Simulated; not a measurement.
Consider In$_{3}$Sb$_{2}$As.

The calculation's input:

```
crystal:
  lattice:
    - [6.1035706062, 0.0, 0.0]
    - [0.0, 8.9259555518, 0.0]
    - [0.0, 0.0, 3.0463787375]
  atoms:
    - { symbol: In, position: [0.0, 0.8267344311, 0.9460566148] }
    - { symbol: In, position: [0.0, 0.5, 0.3686428605] }
    - { symbol: In, position: [0.0, 0.1732655689, 0.9460566148] }
    - { symbol: Sb, position: [0.5, 0.8251409743, 0.1420899373] }
    - { symbol: Sb, position: [0.5, 0.1748590257, 0.1420899373] }
    - { symbol: As, position: [0.5, 0.5, 0.2050640353] }
basis:
  ecutwfc: 420
kpoints:
  mp_grid: { grid: [6, 4, 12] }
hamiltonian:
  xc: pbe
scf:
  occupations: { method: gaussian, width: 0.1 }
output:
  forces: true
  stress: true
  eigenvalues: true
  write_density: true
  write_potential: true
  elf: true
  volumetric_format: npy
relax:
  adjacent_minimum: "off"
  f_tol: 0.01
  max_steps: 80
  cell: { stress_tol: 0.05 }
```

Run with:

```sh
dft run input.yaml --threads 1 --pin off --max-ram 2560MiB --backend cpu --events-out ev --progress --plain --runs-dir out
```

Below, planes, directions and counts refer to the conventional cell (a = 6.00 Å, b = 8.87 Å, c = 3.07 Å, α = 90.00°, β = 90.00°, γ = 90.00°).

The fields are those of the run's last geometry, not of the input's.

Space group Pmm2; a structure generated by program, which may or may not match a known phase.

Computed with DFT PBE, scalar-relativistic, plane waves, PAW.

> What will maps of the valence pseudo-density and electron localisation function show?

In–As (3.04 Å): ρ is about 0.21 e/Å³ halfway; the ELF is about 0.45 at the midpoint and 0.20 at its lowest between the atoms.
In–In (3.07 Å): ρ at the midpoint is about 0.19 e/Å³; the ELF is about 0.40 at the midpoint: no localised pair shows between them.

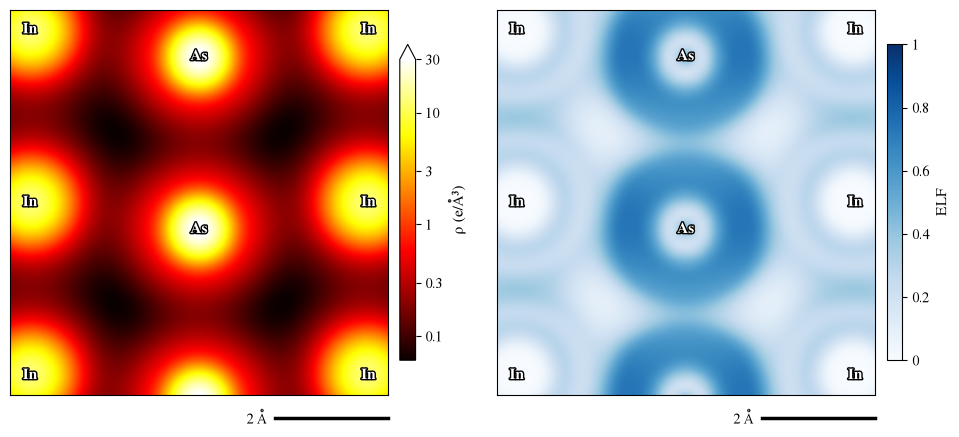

Computed valence pseudo-density and electron localisation function on the (010) plane of the conventional cell, in this order. 

Run time: the PBE cell relaxation behind this (6 atoms in its input) took 16 min (wall time) on one thread of Arm Neoverse V1, with a peak memory of 0.77 GiB. The host was shared with other jobs. The program was a development build.
